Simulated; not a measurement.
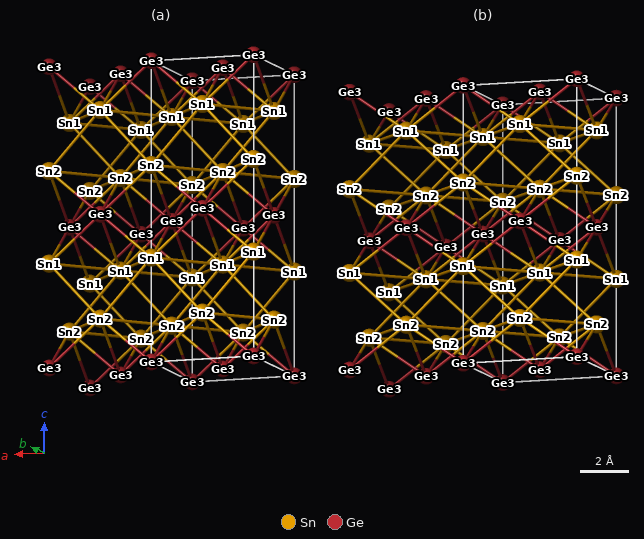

The structure of crystalline Sn2Ge (a generated structure, set up in Fmmm) before (left) and after (right) a relaxation, at one scale.

The picture is a ball-and-stick view of the conventional cell (4 times the calculation's cell), repeated 2 × 1 × 1 with one cell outlined, seen from a free direction. Lengths and directions refer to the drawn axes.

Computed with an electronic-structure code, DFT PBE, scalar-relativistic, plane waves, PAW.

Input file:
```yaml
crystal:
  lattice:
    - [0.0, 2.6056810646, 6.3961546802]
    - [2.2640319293, 0.0, 6.3961546802]
    - [2.2640319293, 2.6056810646, 0.0]
  atoms:
    - { symbol: Sn, position: [0.3462589448, 0.3462589448, 0.6537410552] }
    - { symbol: Sn, position: [0.6537410552, 0.6537410552, 0.3462589448] }
    - { symbol: Ge, position: [0.0, 0.0, 0.0] }
basis:
  ecutwfc: 420
kpoints:
  mp_grid: { grid: [14, 14, 14] }
hamiltonian:
  xc: pbe
scf:
  occupations: { method: gaussian, width: 0.1 }
output:
  forces: true
  stress: true
  eigenvalues: true
relax:
  adjacent_minimum: "off"
  f_tol: 0.01
  max_steps: 80
  cell: { stress_tol: 0.05 }
```

Run as
```bash
dft run input.yaml --threads 1 --pin off --max-ram 2560MiB --backend cpu --events-out ev --progress --plain --runs-dir out
```

**What changed between the two?**

Over 13 accepted moves (16 points after the start) the energy falls by 29.0 meV per cell of the calculation. The largest force component goes from 0.012 to 0.00088 eV/Å. Pressure: 0.07 GPa at the start and 0.01 GPa at the end. The line search rejected the trial step at point 7 of the run, counted from 0. The SCF was repeated twice at an unchanged geometry on a basis and grid sized afresh for the cell, which shifted the energy by 1.2 meV per cell of the calculation at most. The largest moves relative to the cell, 0.034 Å, are those of Sn1 and Sn2. Sn2 goes along −c. Ge stays in place. The volume changes by −0.8 %, with a 4.528 → 5.034 Å (+11.2 %), b 5.211 → 5.042 Å (−3.3 %), c 12.792 → 11.798 Å (−7.8 %). Near-neighbour distances that change, for instance: Sn1–Ge3 3.265 → 3.086 Å, Sn1–Sn1 3.452 → 3.562 Å, Sn1–Sn2 3.345 → 3.437 Å, Sn1–Ge3 (another image) 2.999 → 3.083 Å. Bond angles that change, for instance: Sn1–Ge3–Sn2 82.0° → 70.5°, Ge3–Sn1–Ge3 98.0° → 109.5°, Sn1–Ge3–Sn1 98.0° → 109.5°. The space group, which depends on the tolerance, stays Fmmm (No. 69). Cost: 28 min on 1 thread of Intel(R) Xeon(R) Processor @ 2.50GHz (Skylake/Cascade Lake) (shared host), peak memory 0.9 GiB.
